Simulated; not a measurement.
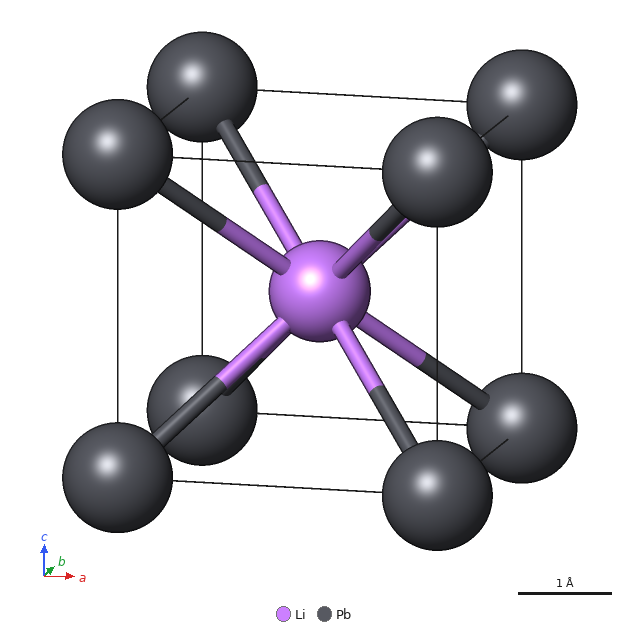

We look at a ball-and-stick model of the crystal slightly off an axis. The edges of the conventional unit cell are marked. Cell: a = 3.57 Å, b = 3.57 Å, c = 3.57 Å, α = 90.00°, β = 90.00°, γ = 90.00°.

It goes back to a structure based on an entry of the Crystallography Open Database. Earlier steps of the study may have refined or changed the cell and positions. It went into a calculation with the program.

Q: Characterise what is shown.

A: The material is LiPb. The structure has Pm-3m (No. 221) symmetry and a primitive cubic lattice. It belongs to the family called caesium chloride (CsCl, B2) type. With Z = 1, the cell contains 1 Li, 1 Pb. Li is coordinated by eight Pb in a cubic arrangement at about 3.1 Å. Each Pb atom is coordinated by eight Li in a cubic arrangement at about 3.1 Å. The bonds build a three-dimensional framework.

Method used: unnamed code, DFT PBE, scalar-relativistic, plane waves, PAW. It ran with plane-wave cutoff 420 eV, k-points about 0.16 Å⁻¹ apart, Gaussian smearing of 0.1 eV, no spin polarisation.

Q: How large a gap does the method give, if there is one?

A: No gap: in this calculation bands cross the Fermi level.

Q: What charge does Bader's analysis assign to each element?

A: Li +0.84 e; Pb -0.84 e.

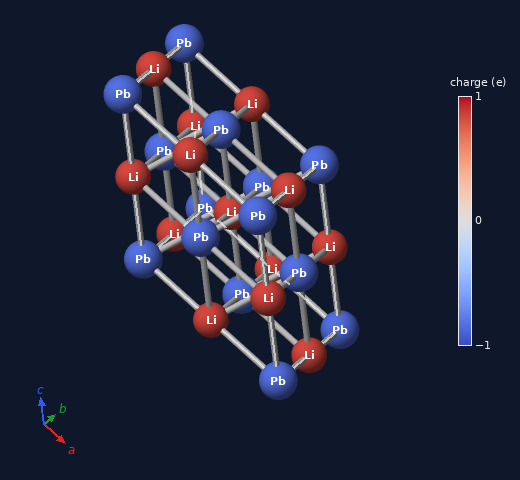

The atoms coloured by those charges. The run's cell of 8 atoms is drawn, so axes and origin can differ from the first picture.

Q: Is the structure relaxed at this level of theory?

A: Yes. All forces vanish to within 0.01 eV/Å. The pressure is 0.0 GPa, close to zero.

Timing: the PBE single point behind this (8 atoms in its input) took 2.1 min of wall time on one thread of Arm Neoverse V2, with a peak memory of 0.73 GiB. Command: `dft run input.yaml --threads 1 --pin off --max-ram 2560MiB --backend cpu --events-out ev --progress --plain --runs-dir out`. The host was shared, so the time is rough. The program was a development build.
